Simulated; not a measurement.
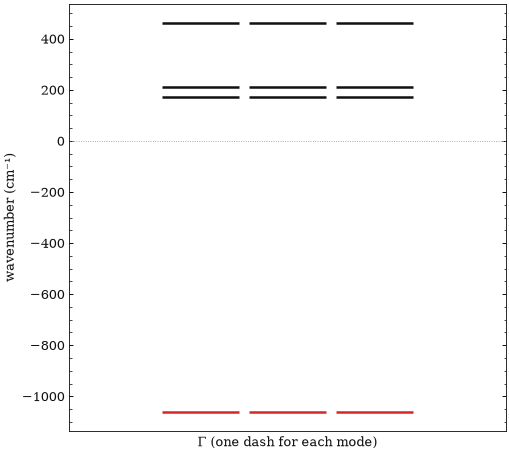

The picture above shows the zone-centre optical phonon frequencies (the three acoustic modes are left out) for CdCO₃, space group Pm-3m (No. 221) (cell built by us, not taken from a database). Imaginary frequencies are drawn as negative.

Structure:
```xyz
5
Lattice="3.4516 0.0000 0.0000 0.0000 3.4516 0.0000 0.0000 0.0000 3.4516" Properties=species:S:1:pos:R:3 pbc="T T T"
Cd    0.0000    0.0000    0.0000
C     1.7258    1.7258    1.7258
O     1.7258    1.7258    0.0000
O     1.7258    0.0000    1.7258
O     0.0000    1.7258    1.7258
```

Calculation: harmonic phonon frequencies at the zone centre with atoms at rest in the given cell, without the long-range term of polar modes, the three translations left out, imaginary frequencies are negative; plane waves with PAW datasets, Γ-centred k mesh. Level: PBEsol, no spin polarisation.

wave cutoff 420 eV; k mesh 10×10×10; occupations Fermi–Dirac; smearing width 0.15 eV; pressure 5.1 GPa; phonon method linear response.

Are there unstable modes?

Three modes are imaginary, the softest at 1060.6i cm⁻¹, so the structure is dynamically unstable.

What is the highest frequency?

The highest mode lies at 462.0 cm⁻¹.

Limits of the calculation: metal sensitive to the k mesh; no spin polarisation, a magnetic state may lie lower.

The PBEsol phonon run behind this needed 2.6 min of wall time on one thread of Intel Xeon at 2.5 GHz (Skylake/Cascade Lake), with a peak memory of 0.95 GiB. Launch command: `dft run input.yaml --threads 1 --pin off --max-ram 2560MiB --backend cpu --events-out ev --progress --plain --runs-dir out`. The host was shared, so the time is rough. The program was a development build.
